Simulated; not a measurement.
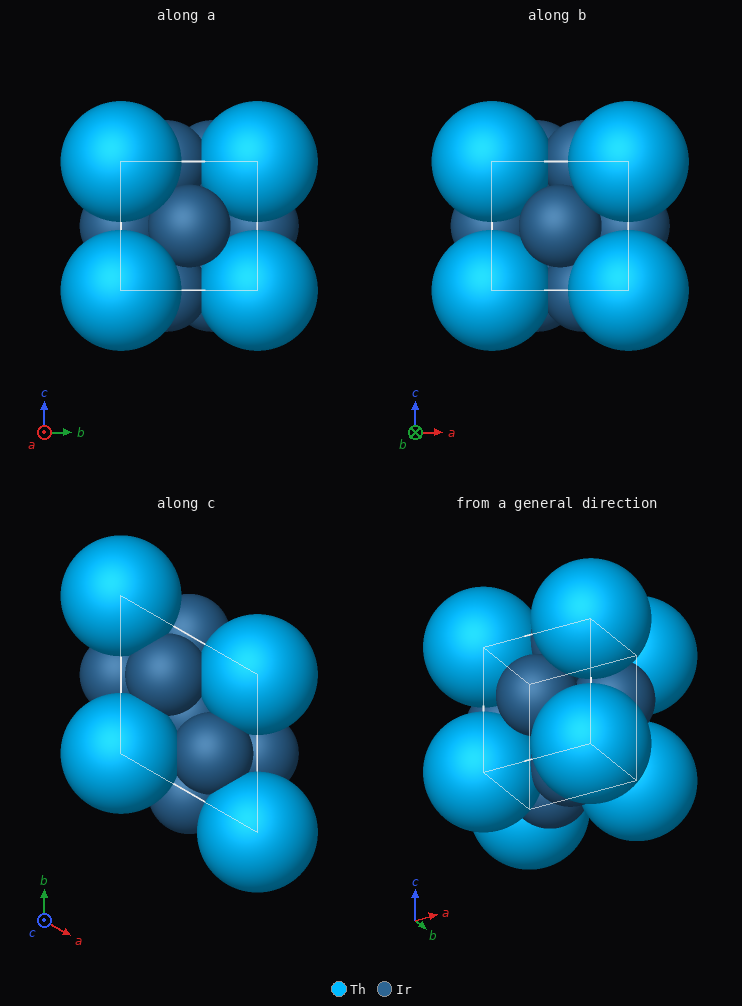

Structure drawing (space-filling), viewed along the a axis, along the b axis, along the c axis and from a general direction. The conventional unit cell is drawn as a box.

Lattice: a = 5.37 Å, b = 5.37 Å, c = 4.39 Å, α = 90.00°, β = 90.00°, γ = 120.00°.

The composition is ThIr$_{5}$.

What is the Hermann-Mauguin symbol of the space group?

P6/mmm (No. 191), with Th on 1a, Ir on 2c and Ir on 3g.

Which textbook structure type do you recognise?

CaCu₅ type.

Starting structure: a structure type known for this compound. It was relaxed at fixed volume with the program, DFT PBE, scalar-relativistic, plane waves, PAW.

At this level of theory the cell isn't at rest (stretched, at -5 GPa), so its distances can differ from those at equilibrium, the more so the softer the solid.

Cost: the PBE fixed-volume relaxation behind this (6 atoms in its input) took 15 s (wall time) on 4 threads of AMD EPYC 7R43 (Zen 3), with a peak memory of 0.64 GiB. The host was shared, so the time is rough. The program was a development build.
